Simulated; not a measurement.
**EuO (rocksalt): a single-point run**

Wanted: a converged single-point run for EuO (rocksalt), and a check of what comes out. The structure is shown as the input types it.

Computed with an electronic-structure code (DFT PBE, spin-orbit coupling, plane waves, PAW, unless a step's input says otherwise).

1 further run of the same task is left out (it didn't finish).

## Step 1: Starting point

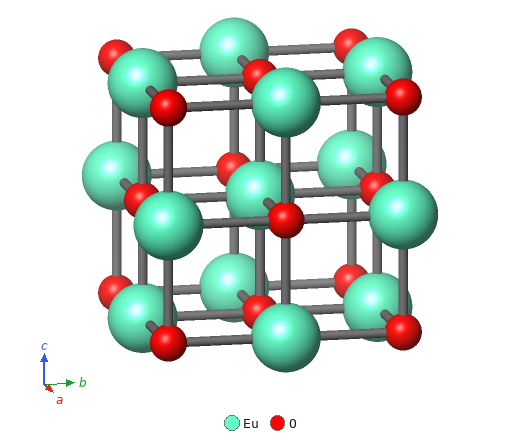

Start, viewed slightly off an axis; europium green, oxygen red. Atoms on the faces are drawn again on the opposite ones. The cell drawn here is the conventional one.

Coordinates:

```
CELL_PARAMETERS angstrom
0.00000 2.52711 2.52711
2.52711 0.00000 2.52711
2.52711 2.52711 0.00000
ATOMIC_POSITIONS crystal
Eu 0.50000 0.50000 0.50000
O 0.00000 0.00000 0.00000
```

## Step 2: The run

The input, input.yaml:

```yaml
crystal:
  lattice:
    - [0.0, 2.5271058457, 2.5271058457]
    - [2.5271058457, 0.0, 2.5271058457]
    - [2.5271058457, 2.5271058457, 0.0]
  atoms:
    - { symbol: Eu, position: [0.5, 0.5, 0.5], spin: 7.0, spin_axis: [0.0, 0.0, 1.0] }
    - { symbol: O, position: [0.0, 0.0, 0.0] }
basis:
  ecutwfc: 420
  ecutrho_ratio: 4
kpoints:
  mp_grid: { grid: [12, 12, 12] }
hamiltonian:
  xc: pbe
scf:
  max_iter: 75
output:
  forces: true
  stress: true
magnetization:
  noncollinear: true
  spin_orbit: true
```

The run is started by

```
dft run input.yaml --threads 4 --pin off --max-ram 7168MiB --backend cpu --events-out ev --progress --plain --runs-dir out
```

The log of the run:

```text
Error: YAML parse error: `scf.occupations.method` is required: fixed only where the cell keeps a band gap throughout the run, explicit beside scf.occupations.values (under evaluate: without them), else a smearing such as fermi_dirac (scf.occupations.width is optional; its entry in the input reference gives the default)
```

Wall time 0.02 s (4 threads of Intel Xeon Platinum 8488C (Sapphire Rapids), shared host); peak memory 0.03 GiB.

## Step 3: What went wrong

The program refused the input before any cycle. It says: «`scf.occupations.method` is required: fixed only where the cell keeps a band gap throughout the run, explicit beside scf.occupations.values (under evaluate: without them) ...»

The suspect setting: scf.occupations.method is missing; scf.occupations.width is missing. A required setting is missing, and the program won't guess it.

The cure: set scf.occupations.method to gaussian and scf.occupations.width to 0.05.

## Step 4: Second try

Other changes include starting moments or positions, scf.max_iter, output requests.

Changes to input.yaml since step 2:

```diff
@@ -6,3 +6,3 @@
   atoms:
-    - { symbol: Eu, position: [0.5, 0.5, 0.5], spin: 7.0, spin_axis: [0.0, 0.0, 1.0] }
+    - { symbol: Eu, position: [0.5, 0.5, 0.5], spin: 6.97, spin_axis: [0.0, 0.0, 1.0] }
     - { symbol: O, position: [0.0, 0.0, 0.0] }
@@ -16,3 +16,3 @@
 scf:
-  max_iter: 75
+  occupations: { method: gaussian, width: 0.05 }
 output:
@@ -20,2 +20,5 @@
   stress: true
+  eigenvalues: true
+  populations: true
+  hubbard: { sites: [{ species: Eu, l: f }] }
 magnetization:
```

The run is started by

```
dft run input.yaml --threads 4 --pin off --max-ram 7168MiB --backend cpu --events-out ev --progress --plain --runs-dir out
```

The main lines of its log:

```text
[...]
Basis set: ecut = 420 eV, 609 PW (Γ), exchange–correlation on 48×48×48 points (8 copies of the dense FFT grid, shifted against one another)
[...]
Magnetic group: BNS 139.537 (UNI 1197), of the structure as read, at distance tolerance 3.2e-5 Å
k-points: 163 of 1728 (time reversal used)
[...]
SCF iter   1: F=—  HF=-9345.232449 eV  |F-HF|=—  |Δ(HF+E_count)|=         —  Δρ=5.74e-1  dr2=5.80e0  dr2_m=2.44e1  ethr=3.10e-3  |M|=6.90e0 ∫|m|=7.08e0 μB  |m|>n=0.0e0 m-floor=0.0e0 τ_xc=0.0e0 mc-row=0.0e0  β_m=1.00  ⟨swp⟩=5.4  Hψ=23842  notcnv=0  defer=3
preconditioner: auto → Kerker (q_TF=auto, 2.578 Å⁻¹)  [metal: Δε(μ)=0.021 eV  Ē_g=11.728 eV  σ=0.050 eV  W_gap=0.23  n_scr=14 (ndim 8)  ℏωp=30.0 eV  f_vac=0.000  D(μ)=0.89/eV (n_scr^D=8)]
[...]
SCF iter   2: F=—  HF=-9338.505150 eV  |F-HF|=—  |Δ(HF+E_count)|=    6.73e0  Δρ=6.65e-2  dr2=1.52e0  dr2_m=3.27e-1  ethr=3.10e-3  |M|=6.88e0 ∫|m|=7.04e0 μB  |m|>n=4.0e-3 m-floor=4.0e-3 τ_xc=8.1e-4 mc-row=4.0e-3  β_m=1.00  ⟨swp⟩=3.6  Hψ=15875  notcnv=0  defer=5
[...]
SCF converged after 18 iterations
Magnetization: |M| = 6.8942 μB,  M = (+0.0000, +0.0000, +6.8942) μB
[...]
Free energy (F): -9346.305638 eV
[...]
E sigma→0 (E₀):  -9346.304937 eV
[...]
Fermi energy:    14.979021 eV
[...]
SCF iter   1: F=—  HF=-9346.305638 eV  |F-HF|=—  |Δ(HF+E_count)|=         —  Δρ=2.10e-5  dr2=1.15e-7  dr2_m=1.48e-8  ethr=2.02e-7  |M|=6.89e0 ∫|m|=7.08e0 μB  |m|>n=0.0e0 m-floor=0.0e0 τ_xc=1.6e-3 mc-row=0.0e0  β_m=0.30  ⟨swp⟩=3.1  Hψ=47472  notcnv=0
[...]
SCF iter   2: F=-9346.305638 eV  HF=-9346.305638 eV  |F-HF|=1.27e-8  |Δ(HF+E_count)|=   6.38e-8  Δρ=1.09e-5  dr2=2.05e-9  dr2_m=9.09e-9  ethr=4.35e-10  |M|=6.89e0 ∫|m|=7.08e0 μB  |m|>n=0.0e0 m-floor=0.0e0 τ_xc=1.6e-3 mc-row=0.0e0  ⟨swp⟩=5.9  Hψ=32994  notcnv=0
[...]
SCF converged after 20 iterations (18 of them on 32 bands)
Magnetization: |M| = 6.8942 μB,  M = (-0.0000, +0.0000, +6.8942) μB
[...]
Free energy (F): -9346.305638 eV
[...]
E sigma→0 (E₀):  -9346.304937 eV
[...]
Fermi energy:    14.979082 eV
[...]
  P = ⅓ Tr σ = -0.0017 GPa (-0.017 kbar)
[...]
```

It took 22 s on 4 threads of Intel Xeon Platinum 8488C (Sapphire Rapids), shared host; peak memory 0.81 GiB.

## Step 5: What came out

| quantity | value |
| --- | --- |
| first try | refused |
| cause | required setting missing |
| second try | converged, 20 SCF cycles |
| energy (zero set by the potentials) | -9346.3056 eV |
| pressure | 0.00 GPa |
| gap on the mesh | none (metal on this mesh) |
| absolute moment | 7.08 μB |
| largest force | 0.000 eV/Å |

What this shows: The second try converges in 20 SCF cycles. The compound is known to have a gap; a metallic result here is the functional's error, not the solid's nature.
